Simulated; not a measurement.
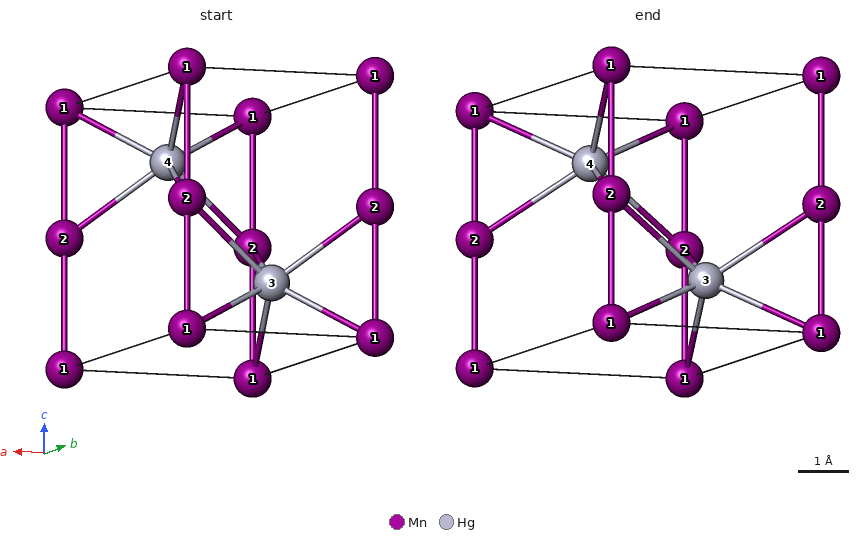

The structure of solid MnHg (built on the nickel arsenide_194 type) (coarse preliminary run) before (left) and after (right) a relaxation, at one scale.

The picture is a ball-and-stick view of the cell of the calculation, seen from a free direction.

Case: nickel arsenide type (P6_3/mmc, No. 194).

The calculation used an electronic-structure code, DFT PBE, scalar-relativistic, plane waves, PAW.

The input:
```yaml
crystal:
  lattice:
    - [3.8287860411, 0.0, 0.0]
    - [-1.9143930205, 3.3158259772, 0.0]
    - [0.0, 0.0, 5.4696948031]
  atoms:
    - { symbol: Mn, position: [0.0, 0.0, 0.0], spin: 3.64 }
    - { symbol: Mn, position: [0.0, 0.0, 0.5], spin: 3.64 }
    - { symbol: Hg, position: [0.3333333333, 0.6666666667, 0.25] }
    - { symbol: Hg, position: [0.6666666667, 0.3333333333, 0.75] }
basis:
  ecutwfc: 420
kpoints:
  mp_grid: { grid: [6, 6, 4] }
hamiltonian:
  xc: pbe
scf:
  occupations: { method: gaussian, width: 0.1 }
  lower_state_search: "off"
output:
  forces: true
  stress: true
  eigenvalues: true
  populations: true
magnetization:
  spin_polarized: true
relax:
  adjacent_minimum: "off"
  f_tol: 0.04
  max_steps: 70
  cell: { stress_tol: 0.4 }
```

Launched with:
```bash
dft run input.yaml --threads 1 --pin off --max-ram 2560MiB --backend cpu --events-out ev --progress --plain --runs-dir out
```

Summarise the run.

Answer. Over 5 accepted moves (7 points after the start) the energy falls by 229 meV per atom. All forces vanish by symmetry, so only the cell relaxes. Pressure: 18.80 GPa at the start and 0.27 GPa at the end. The SCF was repeated twice at an unchanged geometry on a basis and grid sized afresh for the cell, which shifted the energy by 4.7 meV per atom at most. The atoms keep their places relative to the cell (all moves are under 0.005 Å). Cell: a = b 3.829 → 4.272 Å (+11.6 %), c 5.470 → 5.375 Å (−1.7 %). Volume +22.4 %. Among the contacts that change: Mn1–Hg3 2.599 → 2.809 Å, Mn1–Mn2 2.735 → 2.688 Å. Bond angles that change, for instance: Mn1–Hg3–Mn2 63.5° → 57.2°, Mn1–Hg3–Mn1 94.9° → 99.0°. The space group stays P6_3/mmc (No. 194). Cost: 78 s on 1 thread of Arm Neoverse V1, on a shared host, peak memory 0.45 GiB.
